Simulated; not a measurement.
## Run report: CH$_{4}$, geometry relaxation (part 3 of 3)

Continued. System: CH$_{4}$ (disordered cell, 40 atoms in the cell). Method: DFT PBE-D3(BJ), scalar-relativistic, plane waves, PAW, no spin polarisation; cutoff 420 eV, 1×1×1 k-mesh, Fermi–Dirac smearing of 0.05 eV. It belongs to a series of runs on one base structure; here: start relaxed.

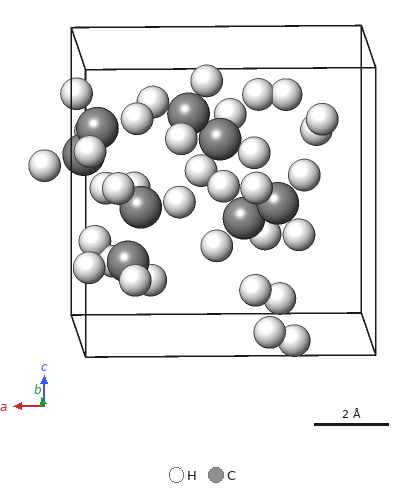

**Figure 1.** The geometry at step 5 of the log (spheres-only view of the cell of the calculation, seen at an oblique angle).

## Trajectory as extended XYZ, continued
```
40
Lattice="7.8730 0.0000 0.0000 0.0000 7.8730 0.0000 0.0000 0.0000 7.8730" Properties=species:S:1:pos:R:3:forces:R:3 step=2 energy=-2522.73429
H     1.5246    7.4706    5.3679   -0.2796   0.0533   0.0363
H     1.7011    6.7689    5.1900   -0.2157  -0.1024   0.0003
H     2.5319    0.0444    7.8701   -0.2604  -0.0345   0.1752
H     3.1880    0.3648    8.0212   -0.1287   0.0625   0.2648
H     7.5459    3.6652    2.9336    0.0101  -0.0027  -0.0481
H     7.0355    3.6658    2.3863   -0.0795   0.0009  -0.1355
H     2.3221    2.5226    6.4399   -0.0618   0.0588   0.0390
H     3.0637    2.6179    6.4550    0.0371   0.0714   0.0254
C     7.3361    3.4940    5.6962    0.0879  -0.0818   0.0078
C     7.7034    2.0844    5.2434    0.0733   0.1397   0.0280
H     7.6234    4.2345    4.9428   -0.0524   0.1150   0.0382
H     6.2563    3.6039    5.8556   -0.0305  -0.0283   0.0430
H     7.8426    3.7578    6.6315    0.0283   0.0695   0.0969
H     7.4222    1.3451    5.9959    0.1860   0.0003  -0.0335
H     7.1740    1.8233    4.3218    0.0537   0.0224  -0.0159
H     8.7749    1.9672    5.0552    0.1135   0.1100  -0.1069
C     4.2779   -0.2655    5.8671    0.0055   0.0323   0.1482
C     5.1023    0.8505    6.4716   -0.0216  -0.1752  -0.0374
H     3.9806   -1.0179    6.6035   -0.0287  -0.0361   0.0624
H     3.3705    0.1556    5.4372   -0.0854  -0.0307  -0.0693
H     4.8072   -0.7817    5.0713    0.0873  -0.0367   0.1111
H     5.3398    1.5991    5.7119   -0.0167   0.0042   0.0163
H     4.5701    1.3723    7.2752   -0.0015   0.0199   0.0881
H     6.0353    0.4645    6.8889    0.0718   0.0473   0.0629
C     6.2677    7.0142    1.6968    0.0462   0.0005   0.0169
C     5.9927    7.3260    3.1573    0.0151  -0.0574  -0.2344
H     7.3295    6.8026    1.5288    0.0885  -0.0424  -0.0916
H     5.6886    6.1429    1.3695   -0.0019  -0.0654  -0.0927
H     5.9852    7.8624    1.0651    0.0252  -0.0061  -0.0570
H     4.9332    7.5514    3.3082   -0.0229   0.0052  -0.1032
H     6.2585    6.4867    3.8120    0.0113  -0.0617  -0.0218
H     6.5602    8.1950    3.5006    0.0343  -0.0072  -0.0169
C     2.2689    4.7842    3.5527    0.1125  -0.0523  -0.0324
C     3.2913    3.6747    3.3369   -0.0240   0.0407  -0.0283
H     1.5419    4.5055    4.3221    0.0332   0.0261   0.0254
H     2.7535    5.7094    3.8802    0.0898   0.0517  -0.0367
H     1.7113    5.0094    2.6361   -0.0174   0.0255  -0.0534
H     4.0279    3.9610    2.5774    0.0736  -0.0272  -0.0662
H     3.8347    3.4541    4.2629    0.0503  -0.0287   0.0237
H     2.8096    2.7468    3.0056   -0.0058  -0.0801  -0.0283
40
Lattice="7.8730 0.0000 0.0000 0.0000 7.8730 0.0000 0.0000 0.0000 7.8730" Properties=species:S:1:pos:R:3:forces:R:3 step=3 energy=-2522.99386
H     1.3931    7.4810    5.3937   -0.1400  -0.1278  -0.0176
H     1.5846    6.7762    5.2158   -0.1802   0.0915   0.0388
H     2.4097    0.0409    7.9985   -0.0050   0.0488   0.1412
H     3.0633    0.3724    8.1710   -0.2221  -0.0411   0.1159
H     7.5203    3.6653    2.8599   -0.1647   0.0018  -0.2165
H     7.0025    3.6672    2.3080    0.1134   0.0037   0.0818
H     2.3125    2.5785    6.4743    0.2120   0.0867   0.0459
H     3.0623    2.6750    6.4839   -0.2169   0.0300   0.0259
C     7.3460    3.5155    5.7223    0.1235   0.0219  -0.0469
C     7.7577    2.1266    5.2361   -0.1257   0.0666  -0.0122
H     7.5964    4.2810    4.9763   -0.0262   0.0572   0.0668
H     6.2612    3.5949    5.8935    0.1059  -0.1063   0.0417
H     7.8572    3.7834    6.6570   -0.0196   0.0468   0.0270
H     7.5186    1.3638    5.9806    0.1043  -0.0242   0.0226
H     7.2052    1.8630    4.3266    0.0767   0.0003  -0.0089
H     8.8272    2.0348    5.0120    0.0242   0.1854  -0.0650
C     4.2889   -0.2907    5.8966   -0.3624  -0.0016   0.2563
C     5.0930    0.8326    6.4957    0.1506   0.0131   0.1305
H     3.9673   -1.0421    6.6263   -0.0119   0.0306   0.1077
H     3.3977    0.1430    5.4514   -0.2990  -0.0971  -0.1592
H     4.8196   -0.8130    5.1128    0.2451  -0.1143  -0.0969
H     5.3100    1.5785    5.7268    0.1107   0.0222   0.0009
H     4.5610    1.3650    7.2962   -0.0242  -0.0965   0.0384
H     6.0296    0.4587    6.9158    0.1374   0.1234   0.0198
C     6.2873    6.9879    1.6555    0.0624  -0.0312  -0.0654
C     5.9978    7.2944    3.1099   -0.0309  -0.0617   0.0600
H     7.3528    6.7763    1.4952    0.0065  -0.0365  -0.0990
H     5.7034    6.1185    1.3224    0.0701   0.0041  -0.0942
H     6.0063    7.8442    1.0315    0.0641  -0.0741  -0.0535
H     4.9368    7.5310    3.2393   -0.0363  -0.0348  -0.0014
H     6.2492    6.4535    3.7745   -0.0428   0.0037  -0.1085
H     6.5618    8.1593    3.4708    0.0659   0.0305  -0.0327
C     2.3093    4.7864    3.5305    0.0079   0.0172   0.0075
C     3.3173    3.6637    3.3163    0.0142  -0.0142  -0.0579
H     1.5903    4.5246    4.3159    0.0333   0.0234  -0.0102
H     2.8082    5.7108    3.8439    0.0632   0.0369  -0.0335
H     1.7359    5.0131    2.6203    0.0470  -0.0210   0.0093
H     4.0546    3.9390    2.5494    0.0168  -0.0668  -0.0053
H     3.8642    3.4444    4.2438    0.0157  -0.0104  -0.0476
H     2.8238    2.7345    2.9950    0.0371   0.0138  -0.0058
40
Lattice="7.8730 0.0000 0.0000 0.0000 7.8730 0.0000 0.0000 0.0000 7.8730" Properties=species:S:1:pos:R:3:forces:R:3 step=4 energy=-2523.22188
H     1.2439    7.4529    5.3889   -0.1002  -0.0511  -0.0067
H     1.4350    6.7500    5.2099   -0.0998   0.0246   0.0145
H     2.3135    0.0240    8.1373   -0.0254   0.0198   0.0853
H     2.9632    0.3570    8.3150   -0.1169  -0.0134   0.0794
H     7.4761    3.6685    2.7424   -0.0890  -0.0002  -0.1216
H     6.9607    3.6646    2.1917    0.0597   0.0041   0.0337
H     2.2997    2.7250    6.6083    0.1131   0.0614   0.0321
H     3.0460    2.8291    6.6103   -0.1141   0.0278   0.0193
C     7.3572    3.5591    5.7317    0.0315   0.0406  -0.0578
C     7.7809    2.1806    5.2286   -0.0659   0.0445  -0.0137
H     7.5679    4.3359    4.9833   -0.0218   0.0180   0.0606
H     6.2759    3.6092    5.9375    0.1248  -0.0756   0.0288
H     7.8876    3.8347    6.6538   -0.0169   0.0365   0.0133
H     7.5842    1.4092    5.9790    0.0756  -0.0030   0.0133
H     7.2113    1.9043    4.3331    0.0490   0.0005  -0.0079
H     8.8469    2.1221    4.9717   -0.0010   0.1334  -0.0325
C     4.2717   -0.3190    5.9410   -0.2865  -0.0042   0.2611
C     5.0715    0.8294    6.5076    0.0773   0.0520   0.1343
H     3.9867   -1.0632    6.6943   -0.0046   0.0262   0.0907
H     3.3566    0.0746    5.5032   -0.2620  -0.0622  -0.1189
H     4.8069   -0.8413    5.1584    0.2194  -0.1405  -0.1519
H     5.2594    1.5741    5.7289    0.0925   0.0343  -0.0220
H     4.5463    1.3526    7.3188   -0.0185  -0.0768   0.0237
H     6.0293    0.4849    6.9074    0.0911   0.0834  -0.0081
C     6.3301    6.9427    1.6236    0.0381  -0.0232  -0.0481
C     6.0103    7.2434    3.0759   -0.0126  -0.0773   0.0653
H     7.3973    6.7262    1.4819    0.0078  -0.0326  -0.0668
H     5.7514    6.0778    1.2697    0.0624   0.0076  -0.0682
H     6.0684    7.8015    0.9947    0.0556  -0.0593  -0.0329
H     4.9475    7.4819    3.1897   -0.0484  -0.0281   0.0102
H     6.2454    6.3963    3.7384   -0.0412   0.0079  -0.0924
H     6.5732    8.1034    3.4518    0.0624   0.0425  -0.0169
C     2.3648    4.7847    3.5003   -0.0013   0.0177   0.0053
C     3.3561    3.6480    3.2778    0.0063  -0.0249  -0.0448
H     1.6512    4.5354    4.2953    0.0230   0.0146  -0.0111
H     2.8787    5.7051    3.8028    0.0454   0.0362  -0.0199
H     1.7838    5.0129    2.5952    0.0375  -0.0183   0.0079
H     4.0885    3.9077    2.5006    0.0061  -0.0523   0.0018
H     3.9119    3.4244    4.1990    0.0170  -0.0106  -0.0339
H     2.8473    2.7234    2.9665    0.0302   0.0197  -0.0043
40
Lattice="7.8730 0.0000 0.0000 0.0000 7.8730 0.0000 0.0000 0.0000 7.8730" Properties=species:S:1:pos:R:3:forces:R:3 step=5 energy=-2523.38924
H     1.0868    7.4198    5.3801   -0.0811   0.0398   0.0094
H     1.2782    6.7199    5.2005   -0.0309  -0.0620  -0.0130
H     2.2113    0.0142    8.2815   -0.0824  -0.0211   0.0364
H     2.8568    0.3482    8.4629   -0.0059   0.0276   0.0685
H     7.4380    3.6724    2.6315    0.0116  -0.0024  -0.0056
H     6.9269    3.6627    2.0821   -0.0244   0.0004  -0.0515
H     2.2919    2.8702    6.7294   -0.0203   0.0312   0.0244
H     3.0333    2.9817    6.7232    0.0254   0.0367   0.0134
C     7.3732    3.6094    5.7377   -0.1172   0.0721  -0.0489
C     7.8123    2.2433    5.2175    0.0596  -0.0032  -0.0073
H     7.5351    4.3978    4.9856   -0.0330  -0.0577   0.0952
H     6.2972    3.6216    5.9860    0.1863  -0.0253  -0.0029
H     7.9259    3.8964    6.6438   -0.0188   0.0272  -0.0119
H     7.6671    1.4634    5.9760    0.0603   0.0611  -0.0404
H     7.2251    1.9489    4.3383    0.0309   0.0076   0.0107
H     8.8739    2.2277    4.9242   -0.0895   0.0547   0.0111
C     4.2406   -0.3515    5.9951   -0.1724   0.0043   0.2657
C     5.0380    0.8269    6.5219   -0.0028   0.0375   0.1005
H     4.0005   -1.0839    6.7794    0.0139   0.0644   0.0075
H     3.2960   -0.0084    5.5650   -0.1017  -0.0279  -0.0246
H     4.7823   -0.8760    5.2149    0.1619  -0.1586  -0.1713
H     5.1962    1.5686    5.7315    0.0399   0.0242  -0.0234
H     4.5208    1.3399    7.3447    0.0011  -0.0300   0.0048
H     6.0199    0.5159    6.8980   -0.0131   0.0339  -0.0465
C     6.3791    6.8933    1.5889    0.0025  -0.0120  -0.0183
C     6.0245    7.1866    3.0395    0.0229  -0.0951   0.0111
H     7.4477    6.6687    1.4687    0.0061  -0.0279  -0.0251
H     5.8061    6.0353    1.2088    0.0516   0.0134  -0.0307
H     6.1428    7.7557    0.9542    0.0425  -0.0403   0.0021
H     4.9602    7.4277    3.1374   -0.0486  -0.0125   0.0016
H     6.2396    6.3307    3.6970   -0.0301   0.0116  -0.0696
H     6.5882    8.0396    3.4324    0.0447   0.0390  -0.0015
C     2.4223    4.7844    3.4716    0.0132   0.0064  -0.0058
C     3.3946    3.6314    3.2405   -0.0026  -0.0250  -0.0301
H     1.7139    4.5491    4.2759    0.0237   0.0106  -0.0121
H     2.9528    5.7002    3.7617    0.0253   0.0221  -0.0120
H     1.8348    5.0133    2.5714    0.0205  -0.0066   0.0001
H     4.1215    3.8724    2.4518   -0.0082  -0.0293   0.0074
H     3.9604    3.4030    4.1542    0.0183  -0.0111  -0.0166
H     2.8683    2.7128    2.9406    0.0208   0.0219  -0.0006
40
Lattice="7.8730 0.0000 0.0000 0.0000 7.8730 0.0000 0.0000 0.0000 7.8730" Properties=species:S:1:pos:R:3:forces:R:3 step=6 energy=-2523.48896
H     0.9412    7.3773    5.3589   -0.0659   0.0852   0.0167
H     1.1383    6.6802    5.1798    0.0109  -0.0996  -0.0258
H     2.1018    0.0118    8.4327   -0.1068  -0.0421   0.0055
H     2.7435    0.3480    8.6186    0.0566   0.0489   0.0566
H     7.4115    3.6684    2.5223    0.0756  -0.0057   0.0696
H     6.9046    3.6542    1.9724   -0.0757  -0.0062  -0.1047
H     2.2966    3.0252    6.8473   -0.1042   0.0089   0.0200
H     3.0346    3.1435    6.8314    0.1112   0.0427   0.0063
C     7.3768    3.6648    5.7441   -0.2730   0.1308  -0.0340
C     7.8369    2.3117    5.2093    0.2125  -0.0833   0.0064
H     7.4860    4.4628    4.9864   -0.0447  -0.1747   0.1763
H     6.3072    3.6369    6.0361    0.3070   0.0230  -0.0583
H     7.9519    3.9684    6.6324   -0.0394   0.0157  -0.0559
H     7.7455    1.5254    5.9776    0.0568   0.1715  -0.1449
H     7.2326    1.9951    4.3476    0.0400   0.0201   0.0492
H     8.8933    2.3395    4.8800   -0.2404  -0.0177   0.0735
C     4.2045   -0.3864    6.0505   -0.1280   0.0096   0.2889
C     4.9953    0.8279    6.5282   -0.0289  -0.0110   0.0642
H     4.0130   -1.1025    6.8702    0.0339   0.1517  -0.1338
H     3.2291   -0.0965    5.6309    0.1280  -0.0103   0.0890
H     4.7503   -0.9170    5.2732    0.1000  -0.1594  -0.1578
H     5.1175    1.5629    5.7216   -0.0207  -0.0187   0.0126
H     4.4893    1.3336    7.3628    0.0212   0.0102  -0.0242
H     6.0032    0.5535    6.8764   -0.1595  -0.0024  -0.0789
C     6.4369    6.8375    1.5601   -0.0282  -0.0079  -0.0083
C     6.0433    7.1212    3.0075    0.0573  -0.1056  -0.0460
H     7.5060    6.5993    1.4656   -0.0198  -0.0209   0.0118
H     5.8667    5.9905    1.1493    0.0547   0.0364   0.0134
H     6.2331    7.7069    0.9219    0.0314  -0.0314   0.0385
H     4.9781    7.3699    3.0854   -0.0266   0.0025  -0.0139
H     6.2315    6.2537    3.6585   -0.0194   0.0302  -0.0638
H     6.6098    7.9638    3.4220    0.0142   0.0157   0.0039
C     2.4836    4.7864    3.4405    0.0323  -0.0046  -0.0123
C     3.4344    3.6150    3.2022   -0.0062  -0.0240  -0.0258
H     1.7806    4.5677    4.2551    0.0331   0.0106  -0.0201
H     3.0321    5.6973    3.7165    0.0010  -0.0105  -0.0138
H     1.8890    5.0157    2.5452    0.0097   0.0044  -0.0028
H     4.1553    3.8349    2.4010   -0.0323  -0.0098   0.0225
H     4.0106    3.3818    4.1083    0.0125  -0.0087  -0.0081
H     2.8887    2.7028    2.9154    0.0200   0.0365   0.0085
40
Lattice="7.8730 0.0000 0.0000 0.0000 7.8730 0.0000 0.0000 0.0000 7.8730" Properties=species:S:1:pos:R:3:forces:R:3 step=7 energy=-2523.56378
H     0.7955    7.3442    5.3040   -0.0019  -0.0575  -0.0198
H     1.0527    6.6580    5.1403   -0.0162   0.0528   0.0103
H     1.9815    0.0446    8.5632   -0.0215  -0.0018   0.0155
H     2.6175    0.4035    8.7370   -0.0068   0.0092   0.0188
H     7.4240    3.6106    2.4395   -0.0033  -0.0100  -0.0117
H     6.9384    3.5988    1.8659    0.0074  -0.0064  -0.0115
H     2.3229    3.1947    6.9502    0.0042   0.0230   0.0140
H     3.0628    3.3154    6.9049   -0.0018   0.0225   0.0049
C     7.3576    3.7082    5.7534   -0.1214   0.1198  -0.0285
C     7.8594    2.3665    5.2294    0.1116  -0.0929   0.0427
H     7.4109    4.4912    4.9793   -0.0332  -0.0919   0.1010
H     6.3057    3.6442    6.0820    0.1501   0.0051  -0.0425
H     7.9466    4.0584    6.6151   -0.0278  -0.0117  -0.0524
H     7.8130    1.5948    6.0124    0.0223   0.0772  -0.0740
H     7.2534    2.0098    4.3848    0.0195   0.0250   0.0390
H     8.9056    2.4222    4.8850   -0.1287   0.0128   0.0346
C     4.1840   -0.4250    6.1179   -0.1955   0.0217   0.1521
C     4.9356    0.8338    6.5390    0.1193  -0.0466  -0.0201
H     4.0254   -1.1055    6.9725    0.0404   0.0869  -0.1307
H     3.1914   -0.1764    5.7107    0.1190  -0.0555   0.0503
H     4.7316   -0.9771    5.3468    0.0203  -0.0273  -0.0122
H     5.0277    1.5460    5.7067   -0.0450  -0.0330   0.0228
H     4.4353    1.3518    7.3688   -0.0040  -0.0134  -0.0279
H     5.9566    0.5916    6.8681   -0.0874   0.0442  -0.0120
C     6.4998    6.7861    1.5294    0.0168  -0.0138  -0.0323
C     6.0558    7.0507    2.9653    0.0245  -0.0534  -0.0042
H     7.5643    6.5133    1.4775   -0.0395  -0.0087   0.0132
H     5.9253    5.9645    1.0759    0.0350   0.0388   0.0122
H     6.3556    7.6741    0.8994    0.0156  -0.0340   0.0428
H     4.9933    7.3239    3.0130    0.0044   0.0124  -0.0248
H     6.1943    6.1623    3.5995    0.0010   0.0392  -0.0345
H     6.6298    7.8704    3.4183   -0.0178  -0.0283   0.0041
C     2.5403    4.7936    3.4021    0.0117  -0.0007   0.0055
C     3.4677    3.6031    3.1684    0.0033  -0.0023  -0.0289
H     1.8377    4.5938    4.2214    0.0091   0.0072  -0.0064
H     3.1035    5.6982    3.6692    0.0068  -0.0179  -0.0180
H     1.9455    5.0251    2.5077    0.0040   0.0055  -0.0075
H     4.1826    3.8033    2.3577   -0.0076  -0.0092   0.0090
H     4.0502    3.3673    4.0698    0.0042  -0.0043  -0.0036
H     2.9032    2.6994    2.8939    0.0091   0.0171   0.0107
```

## Summary

- outcome: converged
- electrons treated: 64
- free energy: −2523.5638 eV
- Fermi energy: −1.588 eV
- final volume: 488.00 Å³
- largest force (length of the vector) at the end: 0.249 eV/Å
- wall time: 24 s
- peak memory: 0.5 GiB

## Remarks

The input asks for low accuracy. The k-point mesh may be coarse for a cell of this size, so the results may not be converged.

Hardware used: one thread of Intel Xeon Platinum 8259CL (Skylake/Cascade Lake). The host was shared, and the program was a development build.
